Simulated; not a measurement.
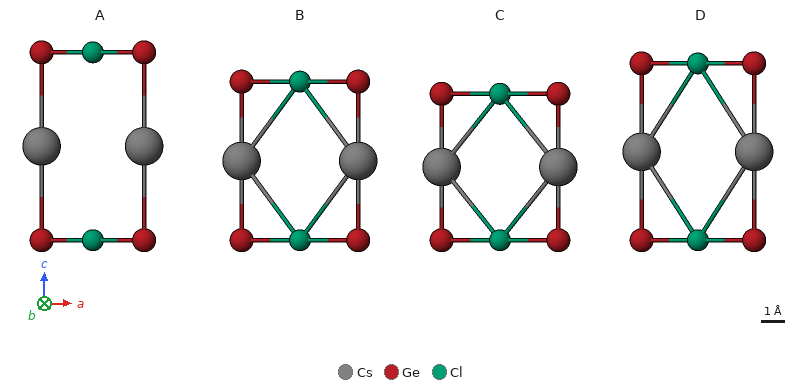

4 geometries from one relaxation of solid CsGeCl$_{3}$ (a generated structure, set up in P6/mmm) (coarse preliminary run), in shuffled order. A ball-and-stick model of the cell of the calculation, seen along the b axis.

Computed with DFT PBE, scalar-relativistic, plane waves, PAW. Settings: plane-wave cutoff 420 eV; k-point mesh 6 × 6 × 2; occupations gaussian; smearing width 0.1 eV; no spin polarisation; cell and atoms relaxed; force threshold 0.04 eV/Å; at most 70 steps.

> Order the frames from highest to lowest energy.

A, D, B, C. They are steps 0, 2, 4, 7, at +502 meV per atom, +124 meV per atom, +20.8 meV per atom relative to the last. No atom moves by more than 0.005 Å relative to the cell. The drawn cell changes as follows: a = b 5.247 → 5.976 Å (+13.9 %), c 8.328 → 6.490 Å (−22.1 %); the volume changes by +1.1 %. Near-neighbour distances that change, for instance: Cs–Ge 4.164 → 3.245 Å, Cl–Cs 4.922 → 4.411 Å, Cl–Ge 2.624 → 2.988 Å, Cl–Cl 2.624 → 2.988 Å. The space group stays P6/mmm (No. 191). Over 6 accepted moves (7 points after the start) the energy falls by 502 meV per atom. All forces vanish by symmetry, so only the cell relaxes. Pressure: 6.86 GPa at the start and −0.06 GPa at the end. At 1 point the geometry stayed and the basis and grid were re-selected for the new cell (energy shift of 2.4 meV per atom at most each time).

Limits of the set-up: the k-point mesh may be coarse for a cell with partly filled bands.

Timing: the PBE cell relaxation behind this (5 atoms in its input) took 24 s on one thread of Intel Xeon Platinum 8559C (Emerald Rapids), with a peak memory of 0.52 GiB. Command: `dft run input.yaml --threads 1 --pin off --max-ram 2048MiB --backend cpu --events-out ev --progress --plain --runs-dir out`. The host was shared with other jobs. The program was a development build.
